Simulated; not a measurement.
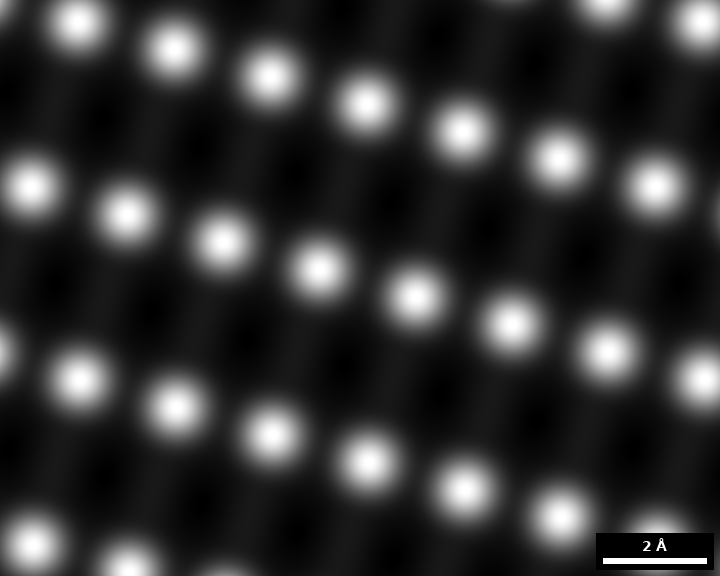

Dark-field STEM-like image of LaC2 (I4/mmm, No. 139). Simulated incoherent Z contrast: every atom adds Z^1.7 spread by a probe of 0.80 Å full width; channelling and multiple scattering are left out. The probe carries 15 % of its weight in a tail 2.5 times as wide. The display is stretched by a gamma of 0.65; percentages refer to the linear signal. Atomic positions: the geometry given to an electronic-structure calculation, possibly off equilibrium.

```
CELL_PARAMETERS angstrom
3.89187 0.00000 0.00000
0.00000 3.89187 0.00000
0.00000 0.00000 6.52604
ATOMIC_POSITIONS crystal
La 0.00000 0.00000 0.00000
C 0.00000 0.00000 0.40081
C 0.50000 0.50000 0.09919
La 0.50000 0.50000 0.50000
C 0.50000 0.50000 0.90081
C 0.00000 0.00000 0.59919
```

### Along which zone axis is the crystal seen: [210], [111], [101] or [001]? (Directions equivalent by symmetry count as one.)

[101]. The projected cells are 1.74 × 3.38 Å, 105° for [210]; 3.46 × 3.46 Å, 105° for [111]; 1.95 × 3.34 Å, 90° for [101]; 2.75 × 2.75 Å, 90° for [001], and the image repeats as the [101] one does.

Time and hardware: the PBEsol single point behind this (3 atoms in its input) needed 13 s (wall time) on 4 threads (processor not recorded). The program was a development build.
